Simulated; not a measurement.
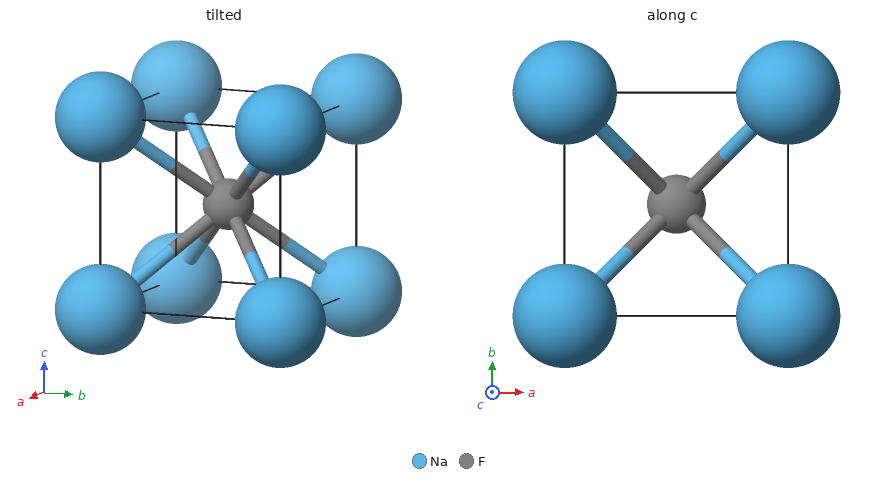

A ball-and-stick rendering, viewed slightly off an axis and along the c axis. The wireframe shows the conventional unit cell.

NaF, caesium chloride (CsCl, B2) type, space group Pm-3m (No. 221), a = 2.793 Å, b = 2.793 Å, c = 2.793 Å, α = 90.00°, β = 90.00°, γ = 90.00°. The structure was taken from a structure type filled with these elements by a generator (whether the compound takes this form wasn't checked). Earlier steps of the study may have refined or changed the cell and positions. The program was used for an electronic-structure calculation on it.

This one geometry was computed with an electronic-structure code (DFT, plane waves, PAW) at three levels of theory: HSE06, PBEsol and PBE. It was relaxed beforehand with r2SCAN.

**Which level gives the highest pressure at this volume, and what does that say about its equilibrium volume?**

Highest: PBE (4.4 GPa), which points to the largest equilibrium volume. Lowest, with the smallest volume: HSE06 (1.8 GPa) and PBEsol (1.4 GPa). Levels within 0.5 GPa of each other can't be told apart.

**How does the band gap change with the level of theory?**

PBEsol: a gap of 6.00 eV, indirect; PBE: a gap of 6.13 eV, indirect; HSE06: a gap of 8.33 eV, indirect.

**Collect the results in a table.**

| level | cutoff (eV) | k-mesh of the run's cell | gap (eV) | pressure (GPa) |
| --- | --- | --- | --- | --- |
| HSE06 | 420 | 4×4×4 | 8.33 | 1.8 |
| PBEsol | 420 | 6×6×6 | 6.00 | 1.4 |
| PBE | 420 | 6×6×6 | 6.13 | 4.4 |

Gaps are taken on the k-mesh, the band path or extra points of each run.

Wall times with 2 atoms in the input: PBEsol single point, 0.67 s; PBE single point, 2.4 s; HSE06 single point, 15 s. They ran on 4 threads (processor not recorded). Launch command: `dft run input.yaml --threads 4 --pin off --max-ram 3686MiB --backend cpu --events-out ev --progress --plain --runs-dir out`. This isn't a like-for-like benchmark. The program was a development build.
